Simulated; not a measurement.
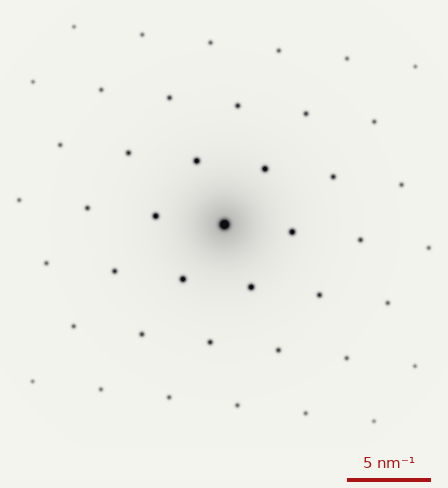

Computed electron diffraction pattern, 200 kV, single scattering only, B = 0.5 Å².

Read the repeat vectors of the pattern off the scale bar.

Answer. The spots form a hexagonal net with both shortest vectors at d = 2.41 Å, 60.0° apart.

What is the point symmetry of the pattern, intensities included?

Answer. 6mm. Such a pattern arises along the three- or sixfold axis of a trigonal, hexagonal or cubic crystal.

What was simulated?

Answer. This cannot be fixed from one zone alone; the pattern is [111] of Na, space group Pm-3m (No. 221), a = 3.414 Å. The net vectors are -1 1 0 and -1 0 1. Structure: the end point of a relaxation with the program, DFT, PBE, plane waves (420 eV) with PAW, scalar-relativistic; the starting structure was generated, so it need not be a known form of this composition.

The PBE relaxation behind this took 4.8 s of wall time on one thread of Intel Xeon Platinum 8259CL (Skylake/Cascade Lake). The host was shared with other jobs. The program was a development build.
